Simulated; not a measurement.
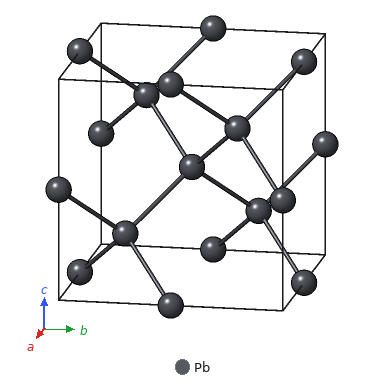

System: Pb, space group Fd-3m (No. 227). The picture shows the conventional cell.

The given structure:
```
CELL_PARAMETERS angstrom
0.00000 3.41368 3.41368
3.41368 0.00000 3.41368
3.41368 3.41368 0.00000
ATOMIC_POSITIONS crystal
Pb 0.12500 0.12500 0.12500
Pb 0.87500 0.87500 0.87500
```

Calculation: plane-wave DFT, scalar-relativistic PAW made under PBE with cores redone for the functional, no dispersion; the given relaxed cell is scaled uniformly, energy at zero smearing counts from the unscaled cell, pressure at the given Fermi-Dirac smearing is positive in compression. Level: LDA, no spin polarisation.

- wave cutoff: 420 eV
- smearing width: 0.1 eV
- k mesh: 9×9×9

V(given) is 39.78 Å³/atom.

Describe the result: the energy change per atom and pressure against V/V(given). The V/V(given) takes the values 0.88, 0.92, 0.96, 1.00, 1.04, 1.08, 1.12.

A third-order Birch–Murnaghan fit gives V0 = 39.70 Å³/atom, B0 = 33.9 GPa and B′ = 4.8. The energy change per atom is 74.91 meV at V/V(given) 0.88 and 50.05 meV at 1.12; the lowest computed point is at V/V(given) 1.00 (0.00 meV), and no other minimum shows. The pressure falls from 5.82 GPa at V/V(given) 0.88 to −2.90 GPa at 1.12, and changes sign near 1.00.

```json
{"V/V(given)": "0.88", "energy change per atom (meV)": "74.91", "pressure (GPa)": "5.82"}
{"V/V(given)": "0.92", "energy change per atom (meV)": "30.00", "pressure (GPa)": "3.40"}
{"V/V(given)": "0.96", "energy change per atom (meV)": "6.54", "pressure (GPa)": "1.49"}
{"V/V(given)": "1.00", "energy change per atom (meV)": "0.00", "pressure (GPa)": "-0.01"}
{"V/V(given)": "1.04", "energy change per atom (meV)": "6.84", "pressure (GPa)": "-1.21"}
{"V/V(given)": "1.08", "energy change per atom (meV)": "24.26", "pressure (GPa)": "-2.15"}
{"V/V(given)": "1.12", "energy change per atom (meV)": "50.05", "pressure (GPa)": "-2.90"}
```

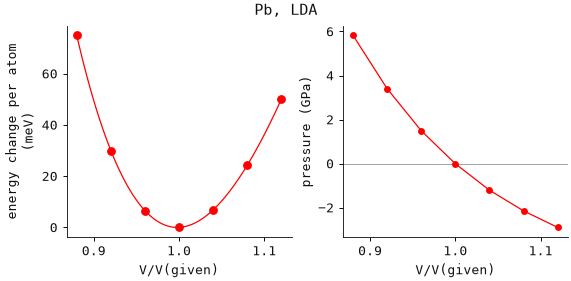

Timing: 7 timed runs behind this (inputs of 2 atoms) needed 1.7 to 3.2 s of wall time each (median 2.3 s), on 2 threads of Arm Neoverse V1. Launch command: `dft run input.yaml --threads 2 --pin off --max-ram 5120MiB --backend cpu --events-out ev --progress --plain --runs-dir out`. The hosts were shared, and the program was a development build.
